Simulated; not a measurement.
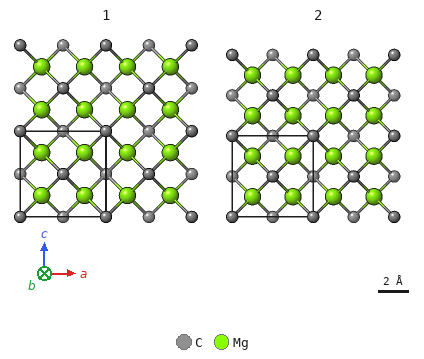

Two geometries of crystalline Mg$_{2}$C (a generated structure, set up in Fm-3m), drawn at one scale. One is the start of a relaxation, the other its converged end. Style: ball-and-stick. Shown: the conventional cell (4 times the calculation's cell), repeated 2 × 1 × 2 with one cell outlined, along the b axis. Lengths and directions refer to the drawn axes.

All numbers below come from an electronic-structure code, DFT, PBE, PAW with the program's default frozen-core files, scalar-relativistic. Set-up: plane-wave cutoff 420 eV; k-point mesh 10 × 10 × 10; occupations fermi dirac; smearing width 0.03 eV; no spin polarisation; cell and atoms relaxed; force threshold 0.005 eV/Å; at most 80 steps.

### Which one is relaxed?

Structure 2 is the relaxed one. Case: cell and atoms relaxed from a first guess. Over 4 accepted moves (6 points after the start) the energy falls by 0.303 eV per cell of the calculation. All forces vanish by symmetry, so only the cell relaxes. The pressure goes from −10.98 to 0.00 GPa. At 2 points the geometry stayed and the basis and grid were re-selected for the new cell (energy shift of 2.9 meV per cell of the calculation at most each time). No atom moves by more than 0.005 Å relative to the cell. Cell: a = b = c 5.782 → 5.460 Å (−5.6 %). Volume −15.8 %. Some distances before and after: Mg–Mg 2.891 → 2.730 Å, C–Mg 2.504 → 2.364 Å. The space group stays Fm-3m (No. 225). The run took of the order of 11 core-seconds on a shared host.
